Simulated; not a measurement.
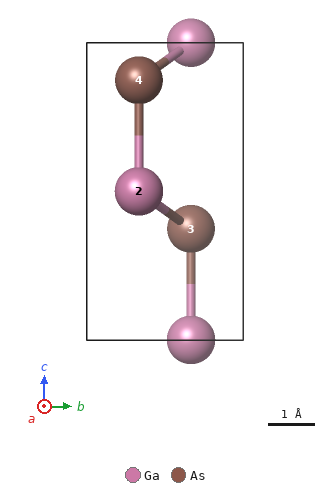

Figure 1. The input geometry (ball-and-stick view of the cell of the calculation, along the a axis; atoms are numbered from 1 in the order of the input). An atom can appear more than once, as a periodic image. Near neighbours in the periodic cell (some may lie outside the picture): Ga has 4 As at 2.45 to 2.46 Å; As has 4 Ga at 2.45 to 2.46 Å.

**Band-structure calculation, with input and output: GaAs (part 1 of 2)**

System: GaAs (P6₃mc, 4 atoms in the cell).
Method: DFT, HSE06, plane waves, PAW, no spin polarisation (unnamed code).

The structure was built on a prototype by a generator. The geometry comes from this level: r2SCAN. Figures and captions count atoms from 1; the log counts them from 0 in places.

What the program printed
```
Warning: output.stress: scf.convergence.dr2_threshold = 1e-7 eV (the SCF's general default) is looser than the 4e-10 eV advised for a printed stress (1e-10 eV for each atom of the cell: 4). What an SCF threshold leaves in a stress goes as its square root, and in the free energy as the threshold itself, and one threshold admits the most on a small cell: of the crystals measured, under no hybrid functional and no lock of the moments, on runs that ended without the residual-converged pass, on stresses that held no estimate of that error, the worst erred by over 100 MPa in a component at 1e-7 eV an atom and by under 5 at 1e-10. Set scf.convergence.dr2_threshold to 4e-10 eV or tighter. The threshold is an SCF's pass mark: one that does not reach it within its budget of iterations ends unconverged, or closes short of it on a stop that the run arms, and scf.convergence.dr2_threshold's page says what that costs each kind of run
Warning: output.stress: scf.exx.energy_threshold = 1e-6 eV is looser than the 4e-8 eV advised for a stress under a hybrid functional (1e-8 eV for each atom of the cell: 4). Every SCF of the exchange loop can meet its threshold on dr2 while the loop round them stops early: no threshold on dr2 bounds what that leaves in the stress. Set scf.exx.energy_threshold to 4e-8 eV or tighter. The threshold is the loop's pass mark: a loop that does not reach it within its budget of cycles ends unconverged, and scf.exx.energy_threshold's page has the law
scf.n_extra_bands = 5 over 28 filled bands (N_el = 56.0): the run solves 33 bands
Engine: dft, aarch64-unknown-linux-gnu
Pseudopotentials: kind: paw
Pseudopotential: Ga, paw, valence charge 13, recommended cutoff 420 eV (normal), Ga.paw
Pseudopotential: As, paw, valence charge 15, recommended cutoff 420 eV (normal), As.paw
Functional definition: HSE06
  parameter a = 0.25
  parameter omega = 0.11/bohr
  exchange = pbe_x - a*pbe_x_sr(omega) + a*exact_x_sr(omega)
  correlation = pbe_c
davidson cushion auto → on  (no smearing: the cushion is to keep the highest requested band from converging to the state above it; pin scf.eigensolver.cushion to override)
Crystal: 4 atoms, lattice volume = 90.983 Å³
Basis set: ecut = 420 eV, 1763 PW (Γ), exchange–correlation on 54×54×90 points (8 copies of the dense FFT grid, shifted against one another)
Bands: 33, of which v1, the nominal top of the filled ones, is band 28 counted from 1 (27 counted from 0)
Symmetry: 12 space group operations
Space group: P63mc (ITA 186), of the structure as read, at distance tolerance 4.5e-5 Å
k-points: 21 of 144 (time reversal used)
Non-local potential: Ga, projectors of the file, l = 0: 2, l = 1: 2, l = 2: 3, l = 3: 1
Non-local potential: As, projectors of the file, l = 0: 2, l = 1: 2, l = 2: 3, l = 3: 1
PAW form: soft (Blöchl's): semilocal exchange-correlation on the pseudo side does not see the compensation charge
PAW frozen core: Ga, regenerated for the run's functional, and the local potential with it (the file was generated under x = pbe(κ = 0.804, μ = 0.2195149727645171), c = pbe(β = 0.06672455060314922))
PAW frozen core: As, regenerated for the run's functional, and the local potential with it (the file was generated under x = pbe(κ = 0.804, μ = 0.2195149727645171), c = pbe(β = 0.06672455060314922))
PAW one-centre angular grid: Ga, 590 points (default); XC on 64 Gauss nodes
PAW one-centre angular grid: As, 590 points (default); XC on 64 Gauss nodes
Initial density: superposition of atomic densities (neutral atoms: chi_scale 0, normalization atom), corrected by the library's trained network
Initial wavefunctions: pseudopotential atomic-orbital guess
Functional: x = pbe(κ = 0.804, μ = 0.2195149727645171), c = pbe(β = 0.06672455060314922), warm-up for x = pbe(κ = 0.804, μ = 0.2195149727645171) + 0.25 (exact − pbe) at short range (hse, ω = 0.20786987370883472 Å⁻¹), c = pbe(β = 0.06672455060314922); HSE06 as pw.x's `hse` composes it (authors' and Libxc's form: `xc: wpbeh`)
SCF iter   1: F=—  HF=-17279.620104 eV  |F-HF|=—  |Δ(HF+E_count)|=         —  Δρ=1.47e-3  dr2=3.48e-3  ethr=1.77e-3  ⟨swp⟩=6.1  Hψ=2773  notcnv=0
preconditioner: auto → none  [insulator: Δε(μ)=0.461 eV  Ē_g=14.230 eV  n_scr=22 (ndim 8)  ℏωp=23.4 eV  f_vac=0.084]
iter 2 solved again at ethr=4.24e-7 eV; its pass at ethr=6.22e-6 eV (dr2=2.38e-4 eV) is discarded
SCF iter   2: F=—  HF=-17279.619826 eV  |F-HF|=—  |Δ(HF+E_count)|=   2.78e-4  Δρ=4.52e-4  dr2=2.40e-4  ethr=4.24e-7  ⟨swp⟩=2.9  Hψ=4060  notcnv=0
SCF iter   3: F=—  HF=-17279.619826 eV  |F-HF|=—  |Δ(HF+E_count)|=   6.75e-8  Δρ=2.35e-4  dr2=4.35e-5  ethr=4.24e-7  ⟨swp⟩=3.4  Hψ=2232  notcnv=0
SCF iter   4: F=-17279.619889 eV  HF=-17279.619884 eV  |F-HF|=4.70e-6  |Δ(HF+E_count)|=   5.79e-5  Δρ=8.55e-5  dr2=5.59e-6  ethr=7.76e-8  ⟨swp⟩=3.0  Hψ=2006  notcnv=0
SCF 1 stopped early in 4 iterations: F = -17279.619889 eV  dr2 = 5.59e-6
  greatest PAW one-centre occupation: 0.999 electrons in one spin orbital (limit 2), on the As atom at site 2 (counted from 0), in its partial waves of l = 2
Initial density: handed on by an earlier stage of this run
Initial wavefunctions: those handed on with the density
Functional: x = pbe(κ = 0.804, μ = 0.2195149727645171) + 0.25 (exact − pbe) at short range (hse, ω = 0.20786987370883472 Å⁻¹), c = pbe(β = 0.06672455060314922); HSE06 as pw.x's `hse` composes it (authors' and Libxc's form: `xc: wpbeh`)
Exchange kernel: α = 0.2500, screened, ω = 0.2079 Å⁻¹, Wigner–Seitz truncation, v(0) = 1046.7648 eV·Å³, q-mesh 6×6×4, nearest image of the exchange supercell L = 23.97 Å, pair-density grid 20×20×30, without the augmentation charges, whose exchange is taken in its separable form by FFT convolution over the k-point mesh (sized by the pseudopotential files, 24×24×45 at the most), smooth part of the exact exchange by density-matrix convolution
Frozen-core exchange: fock
SCF iter   1: F=—  HF=-17283.168753 eV  |F-HF|=—  |Δ(HF+E_count)|=         —  Δρ=1.28e-2  dr2=5.75e-2  ethr=9.99e-8  ⟨swp⟩=8.0  Hψ=4001  notcnv=0
preconditioner: auto → none  [insulator: Δε(μ)=1.250 eV  Ē_g=16.857 eV  n_scr=22 (ndim 8)  ℏωp=23.4 eV  f_vac=0.078]
SCF iter   2: F=—  HF=-17283.129686 eV  |F-HF|=—  |Δ(HF+E_count)|=   3.91e-2  Δρ=2.86e-3  dr2=4.81e-3  ethr=9.99e-8  ⟨swp⟩=5.0  Hψ=3197  notcnv=0
SCF iter   3: F=—  HF=-17283.148755 eV  |F-HF|=—  |Δ(HF+E_count)|=   1.91e-2  Δρ=3.19e-3  dr2=3.05e-3  ethr=9.99e-8  ⟨swp⟩=5.0  Hψ=2995  notcnv=0
SCF iter   4: F=—  HF=-17283.148429 eV  |F-HF|=—  |Δ(HF+E_count)|=   3.26e-4  Δρ=1.13e-3  dr2=5.00e-4  ethr=9.99e-8  ⟨swp⟩=4.0  Hψ=2561  notcnv=0
SCF iter   5: F=—  HF=-17283.148455 eV  |F-HF|=—  |Δ(HF+E_count)|=   2.59e-5  Δρ=4.60e-5  dr2=4.11e-5  ethr=9.99e-8  ⟨swp⟩=4.0  Hψ=2021  notcnv=0
SCF iter   6: F=—  HF=-17283.148885 eV  |F-HF|=—  |Δ(HF+E_count)|=   4.30e-4  Δρ=2.37e-4  dr2=2.20e-5  ethr=7.05e-9  ⟨swp⟩=4.8  Hψ=2594  notcnv=0
SCF iter   7: F=-17283.148869 eV  HF=-17283.148869 eV  |F-HF|=3.61e-7  |Δ(HF+E_count)|=   1.56e-5  Δρ=1.91e-5  dr2=6.98e-7  ethr=7.05e-9  ⟨swp⟩=4.0  Hψ=2226  notcnv=0
SCF 2 stopped early in 7 iterations: F = -17283.148869 eV  dr2 = 6.98e-7
  Residual-converged pass: ⟨swp⟩=3.0  Hψ=1818  notcnv=0  max |occ|·‖R‖ = 6.0e-6 eV (tolerance 6.7e-6 eV)  dr2=6.97e-7  dr2_onsite=2.71e-7  max |Δocc| = 0.0e0
hybrid outer 1: dexx = +2.244e-2 eV, tail = 1.51e-4 eV
Exchange kernel: α = 0.2500, screened, ω = 0.2079 Å⁻¹, Wigner–Seitz truncation, v(0) = 1046.7648 eV·Å³, q-mesh 6×6×4, nearest image of the exchange supercell L = 23.97 Å, pair-density grid 20×20×30, without the augmentation charges, whose exchange is taken in its separable form by FFT convolution over the k-point mesh (sized by the pseudopotential files, 24×24×45 at the most), smooth part of the exact exchange by density-matrix convolution
Frozen-core exchange: fock
SCF iter   1: F=—  HF=-17283.149045 eV  |F-HF|=—  |Δ(HF+E_count)|=         —  Δρ=7.24e-5  dr2=6.32e-6  ethr=1.35e-6  ⟨swp⟩=3.0  Hψ=1599  notcnv=0
preconditioner: auto → none  [insulator: Δε(μ)=1.353 eV  Ē_g=16.689 eV  n_scr=22 (ndim 8)  ℏωp=23.4 eV  f_vac=0.077]
SCF iter   2: F=—  HF=-17283.149059 eV  |F-HF|=—  |Δ(HF+E_count)|=   1.33e-5  Δρ=4.40e-5  dr2=1.66e-6  ethr=6.59e-9  ⟨swp⟩=4.0  Hψ=2842  notcnv=0
SCF iter   3: F=—  HF=-17283.149058 eV  |F-HF|=—  |Δ(HF+E_count)|=   4.69e-7  Δρ=1.47e-5  dr2=7.68e-7  ethr=2.11e-9  ⟨swp⟩=3.0  Hψ=1918  notcnv=0
SCF iter   4: F=—  HF=-17283.149061 eV  |F-HF|=—  |Δ(HF+E_count)|=   2.63e-6  Δρ=3.25e-6  dr2=2.33e-8  ethr=1.65e-10  ⟨swp⟩=4.1  Hψ=2267  notcnv=0
SCF iter   5: F=—  HF=-17283.149061 eV  |F-HF|=—  |Δ(HF+E_count)|=   7.58e-8  Δρ=4.36e-7  dr2=2.12e-9  ethr=1.57e-11  ⟨swp⟩=4.3  Hψ=2204  notcnv=0
SCF iter   6: F=-17283.149061 eV  HF=-17283.149061 eV  |F-HF|=9.46e-11  |Δ(HF+E_count)|=   9.80e-9  Δρ=2.68e-7  dr2=6.26e-11  ethr=1.00e-12  ⟨swp⟩=4.5  Hψ=2465  notcnv=0
SCF 3 converged in 6 iterations: F = -17283.149061 eV  dr2 = 6.26e-11
  Residual-converged pass: ⟨swp⟩=2.0  Hψ=1086  notcnv=0  max |occ|·‖R‖ = 5.9e-7 eV (tolerance 6.3e-7 eV)  dr2=6.26e-11  dr2_onsite=5.73e-11  max |Δocc| = 0.0e0
```

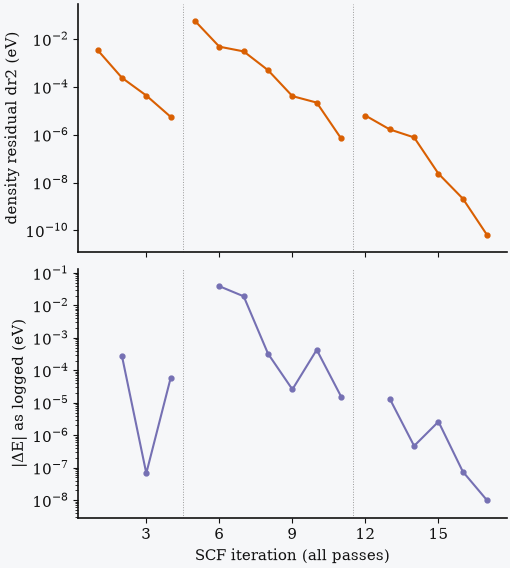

Figure 2. Convergence of the self-consistent field: density residual dr2 and size of the energy change against the SCF iteration. The run starts with a semilocal functional; after that each stretch between dotted lines is one SCF of the hybrid functional between two exact rebuilds of the exchange operator by the outer loop. Early passes are stopped at a loose threshold. The passes take 4, 7 and 6 iterations.

```
hybrid outer 2: dexx = +2.814e-6 eV, tail = 7.41e-8 eV, Δε = 3.05e-3 eV (about 8.48e-5 eV left of the loop's levels), ΔF = 3.79e-4 eV/Å (tail 1.42e-4)
NSCF: frozen V_eff on 6 k-points
hybrid SCF converged: 2 outer / 13 inner (+4 warm-up), last move |dexx| = 2.81e-6 eV, tail = 7.41e-8 eV
Stability not checked: this state was not tested for a lower state beside it, because the functional holds exact exchange (a hybrid, or Hartree-Fock), whose exchange loop this test does not read (fock_operator; see scf.lower_state_search)
Free energy (F): -17283.149049 eV
Frozen-core exchange: fock
Harris-Foulkes:  -17283.149049 eV  (|F-HF|=9.46e-11)
Internal energy: -17283.149049 eV  (E = F + TS)
E sigma→0 (E₀):  -17283.149049 eV
Fermi energy:    7.798426 eV
--- Per-component energies (eV) ---
  E_band       = -779.612540
  E_kinetic    = 435.063209
  E_local      = -7873.970669  (includes V_loc(G=0)·N_el)
  E_nonlocal   = -489.376630
  E_hartree    = 3974.131628
  E_xc         = -238.580146
  E_vxc        = -219.771738  (∫ρ·V_xc dr)
  E_exx        = -218.688981  (= α·E_x^exact, valence–valence)
  E_paw        = -7492.562505  (= ΣΔE_a)
  E_vpaw       = -142.442263  (= ΣTr[D̂ρ^β])
  E_aug_tail   = -0.000247  (compensation charges beyond the density's cutoff)
  E_ewald      = -5377.868713
  E_core_change = -1.295996  (= ΣΔE_core)
  E_smearing   = -0.000000  (= −TS)
  E_closure    = -0.000000  (closes the sum)
  Σ components = -17283.149049   (vs F -17283.149049, Δ=0.00e0)
--- Forces (eV/Å), atoms counted from 1 ---
  atom   1  Ga     0.00000000    -0.00000000    -0.00972287
  atom   2  Ga    -0.00000000     0.00000000    -0.00972287
  atom   3  As     0.00000000    -0.00000000     0.00971505
  atom   4  As     0.00000000     0.00000000     0.00971505
  max |Σ_I F_I| component: 1.56e-5 eV/Å
--- Stress (GPa, compression-positive) ---
        0.667577       0.000000       0.000000
        0.000000       0.667577       0.000000
        0.000000       0.000000       0.498171
  P = ⅓ Tr σ = 0.6111 GPa (6.111 kbar)
--- Band table (eV; the first three rows and the last of 21) ---
  k-point 0: bands = ["-30.8603", "-30.8600", "-30.8560", "-30.8560", "-30.8556", "-30.8556", "-30.8457", "-30.8457", "-30.8452", "-30.8452", "-9.7870", "-9.7367", "-9.7331", "-9.7331", "-9.7212", "-9.7212", "-9.6631", "-9.6631", "-9.6530", "-9.6530", "-6.2289", "-4.3399", "0.4932", "6.4368", "6.4368", "7.6030", "7.7984", "7.7984", "9.1525", "9.2301", "12.0493", "12.0493", "12.4655"]
  k-point 1: bands = ["-30.8603", "-30.8600", "-30.8560", "-30.8560", "-30.8557", "-30.8557", "-30.8457", "-30.8457", "-30.8453", "-30.8453", "-9.7797", "-9.7442", "-9.7317", "-9.7317", "-9.7232", "-9.7232", "-9.6614", "-9.6614", "-9.6542", "-9.6542", "-6.0366", "-4.7594", "1.3232", "5.6595", "6.5967", "6.5967", "7.5441", "7.5441", "9.4400", "10.3817", "12.2932", "12.2932", "12.5713"]
  k-point 2: bands = ["-30.8602", "-30.8602", "-30.8558", "-30.8558", "-30.8558", "-30.8558", "-30.8455", "-30.8455", "-30.8455", "-30.8455", "-9.7620", "-9.7620", "-9.7277", "-9.7277", "-9.7277", "-9.7277", "-9.6576", "-9.6576", "-9.6576", "-9.6576", "-5.4937", "-5.4937", "3.2558", "3.2558", "7.0263", "7.0263", "7.0263", "7.0263", "10.0189", "10.0189", "12.9078", "12.9078", "12.9078"]
  k-point 20: bands = ["-30.8595", "-30.8595", "-30.8557", "-30.8557", "-30.8555", "-30.8555", "-30.8451", "-30.8451", "-30.8451", "-30.8451", "-9.7989", "-9.7989", "-9.7083", "-9.7083", "-9.7070", "-9.7070", "-9.6606", "-9.6606", "-9.6603", "-9.6603", "-3.6765", "-3.6765", "0.5040", "0.5040", "3.6211", "3.6211", "5.9022", "5.9022", "10.5839", "10.5839", "13.2712", "13.2712", "15.0263"]
```

File bands.tsv
```
# k_distance	band_0	band_1	band_2	band_3	band_4	band_5	band_6	band_7	band_8	band_9	band_10	band_11	band_12	band_13	band_14	band_15	band_16	band_17	band_18	band_19	band_20	band_21	band_22	band_23	band_24	band_25	band_26	band_27	band_28	band_29	band_30	band_31	band_32
# fermi_ev = 7.798426
# lock_threshold_ev = 1e-6
# [0, 0, 0] at k_distance = 0.000000
# [0.5, 0, 0] at k_distance = 0.908173
# [0.3333333333, 0.3333333333, 0] at k_distance = 1.432507
# [0, 0, 0.5] at k_distance = 2.584610
# [0.5, 0, 0.5] at k_distance = 3.492783
# [0.3333333333, 0.3333333333, 0.5] at k_distance = 4.017117
# levels_relative_to = fermi_ev
# free_energy_ev = -17283.149049
# largest_residual_norms_ev = 2.110e-4 2.109e-4 2.173e-4 2.872e-4 3.197e-4 3.203e-4 2.270e-4 1.913e-4 2.554e-4 2.560e-4 1.014e-3 7.660e-4 8.286e-4 8.306e-4 1.455e-3 1.458e-3 1.145e-3 1.149e-3 1.200e-3 1.394e-3 2.498e-4 3.712e-4 1.059e-3 5.572e-4 6.028e-4 9.253e-4 5.713e-4 8.705e-4 1.405e-3 8.785e-4 1.480e-3 1.747e-3 1.483e-3
```

Time and hardware: the HSE06 single point behind this (4 atoms in its input) took 3.3 min on 2 threads of Arm Neoverse V1, with a peak memory of 1.9 GiB. Command: `dft run input.yaml --threads 2 --pin off --max-ram 2211MiB --backend cpu --events-out ev --progress --plain --runs-dir out`. The host was shared with other jobs. The unnamed code was a development build.
